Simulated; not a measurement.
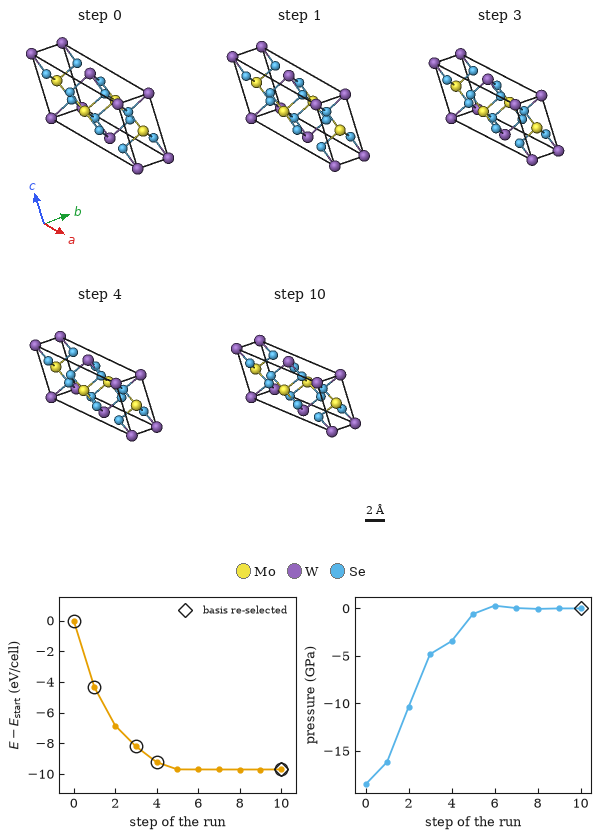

Frames of a relaxation of crystalline MoWSe₄ (built on the CaPbI4-12 type type), marked on the history of the run. A ball-and-stick model of the conventional cell (2 times the calculation's cell), seen from a free direction. Lengths and directions refer to the drawn axes.

Theory: DFT, PBEsol, plane waves, PAW. Settings: plane-wave cutoff 420 eV; k-point mesh 6 × 6 × 4; occupations fermi dirac; smearing width 0.03 eV; no spin polarisation; cell and atoms relaxed; force threshold 0.01 eV/Å; at most 120 steps.

> Describe the path.

The largest moves relative to the cell, 0.076 Å, are those of Se atoms. Mo and W stay in place. The drawn cell changes as follows: a 15.529 → 14.588 Å (−6.1 %), b 4.269 → 3.239 Å (−24.1 %), c 7.463 → 5.615 Å (−24.8 %), β 118.6° → 112.1°; the volume changes by −43.4 %. Near-neighbour distances that change, for instance: Se–Se 4.412 → 3.241 Å, Se–Se 4.269 → 3.239 Å, W–W 4.269 → 3.239 Å, Se–Se 4.187 → 3.241 Å. Among the angles between lasting bonds that change: Se–W–Se 93.2° → 79.4°, Se–W–Se 86.8° → 100.6°, Se–Mo–Se 92.4° → 79.3°. The space group stays C2/m (No. 12). The energy falls by 9.705 eV per cell of the calculation in 9 accepted moves (10 points after the start). The largest force component goes from 2.4 to 0.0015 eV/Å. The pressure goes from −18.52 to 0.00 GPa. At 1 point the geometry stayed and the basis and grid were re-selected for the new cell (energy shift of 4.5 meV per cell of the calculation at most each time). Energy changes below include the shifts from bases selected anew. From step 0 to 1: Se atoms move most (0.15 Å), volume −12.0 %, energy −4.352 eV per cell of the calculation. From step 1 to 3: Se atoms move most (0.06 Å), volume −20.3 %, energy −3.851 eV per cell of the calculation. From step 3 to 4: Se atoms move most (0.12 Å), volume −9.7 %, energy −1.028 eV per cell of the calculation. From step 4 to 10: Se atoms move most (0.11 Å), volume −10.7 %, energy −0.474 eV per cell of the calculation.

| step | E − E(0), meV/atom | largest force component, eV/Å | pressure, GPa | volume, Å³/atom | note |
| --- | --- | --- | --- | --- | --- |
| 0 | 0.00 | 2.3644 | -18.52 | 36.207 |  |
| 1 | -725.29 | 1.4639 | -16.17 | 31.876 |  |
| 2 | -1140.36 | 0.3280 | -10.39 | 28.313 |  |
| 3 | -1367.19 | 0.5738 | -4.81 | 25.412 |  |
| 4 | -1538.53 | 0.3642 | -3.45 | 22.935 |  |
| 5 | -1617.18 | 0.0862 | -0.59 | 20.519 |  |
| 6 | -1617.78 | 0.0875 | 0.29 | 20.241 |  |
| 7 | -1618.21 | 0.0079 | 0.04 | 20.397 |  |
| 8 | -1618.24 | 0.0144 | -0.05 | 20.509 |  |
| 9 | -1618.25 | 0.0008 | 0.00 | 20.492 |  |
| 10 | -1617.50 | 0.0015 | 0.00 | 20.492 | same geometry, new basis |

Run time: the PBEsol relaxation behind this (6 atoms in its input) needed 2.1 min (wall time) on 2 threads of AMD EPYC 7R13 (Zen 3), with a peak memory of 0.97 GiB. Launch command: `dft run input.yaml --threads 2 --pin off --max-ram 29491MiB --backend cpu --events-out ev --progress --plain --runs-dir out`. The host was shared, and the program was a development build.
